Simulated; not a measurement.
## Electronic structure of ZnCdSe2 in real space

Input file:

```
crystal:
  lattice:
    - [4.154343168, 0.0, 0.0]
    - [-2.077171584, 3.5977667196, 0.0]
    - [0.0, 0.0, 6.8821838119]
  atoms:
    - { symbol: Zn, position: [0.3333333333, 0.6666666667, -0.0011288023] }
    - { symbol: Cd, position: [0.6666666667, 0.3333333333, 0.5058625954] }
    - { symbol: Se, position: [0.3333333333, 0.6666666667, 0.3549225752] }
    - { symbol: Se, position: [0.6666666667, 0.3333333333, 0.8903436317] }
kpoints:
  mp_grid: { grid: [6, 6, 2] }
hamiltonian:
  xc: hse06
scf:
  occupations: { method: fixed }
  n_extra_bands: 5
output:
  forces: true
  stress: true
  eigenvalues: true
  write_density: true
  write_potential: true
  elf: true
  volumetric_format: npy
```

Run with:

```sh
dft run input.yaml --threads 4 --pin off --max-ram 3686MiB --backend cpu --events-out ev --progress --plain --runs-dir out
```

Below, planes, directions and counts refer to the conventional cell (a = 4.15 Å, b = 4.15 Å, c = 6.88 Å, α = 90.00°, β = 90.00°, γ = 120.00°).

Space group P3m1; started from the ordered alloy on wurtzite lattice prototype, which need not be the ambient phase.

The calculation used an electronic-structure code, DFT, HSE06, plane waves, PAW.

Core electrons are frozen (PAW), and the valence fields are smoothed inside the atomic spheres.

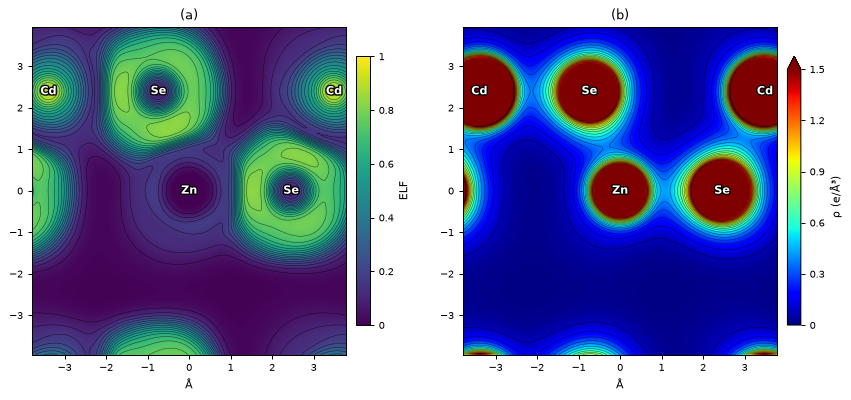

Figure 1. (a) electron localisation function; (b) valence pseudo-density on the (110) plane of the conventional cell.

Q: What do the fields say about this system?

A:
- The plane passes through Zn, Cd and Se nuclei.
- Zn–Se (2.45 Å): the density is about 0.46 e/Å³ at the midpoint; the ELF is about 0.60 at the midpoint.
- Cd–Se (2.61 Å): ρ at the midpoint is about 0.4 e/Å³; the ELF is about 0.40 at the midpoint.
- Zn–Se (2.51 Å): ρ is about 0.42 e/Å³ halfway, with its minimum of 0.38 e/Å³ about 1.1 Å from Zn; the ELF is about 0.60 at the midpoint.
- Between the atoms the lowest density in this plane is 0.007 e/Å³.
- The features right at Cd lie inside the PAW spheres, where the map follows smoothed inner orbitals and isn't to be read closely.

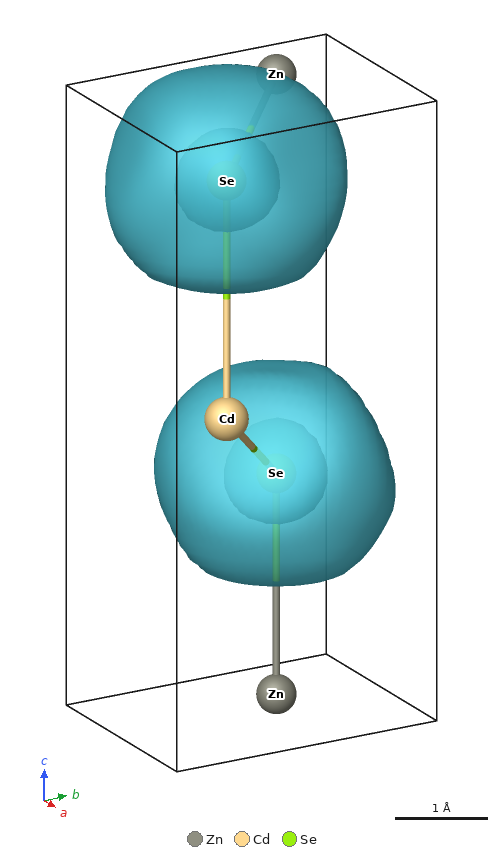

Figure 2. Isosurface of the electron localisation function at 0.65 (cyan), seen slightly off an axis. Core shells and regions of very low density are left out. Sticks mark near contacts.

Q: Describe the localisation domains.

A: The ELF exceeds this value in two regions wrapped around Se (the valence shell of each), counted in one cell of 4 atoms. Regions shared between cells count once.

Q: Does the calculation give a band gap?

A: It is gapped, with a Kohn–Sham gap of 1.7 eV at the computed k-points, an upper bound to the gap of this method.

The HSE06 single point behind this (4 atoms in its input) took 30 s (wall time) on 4 threads (processor not recorded). The program was a development build.
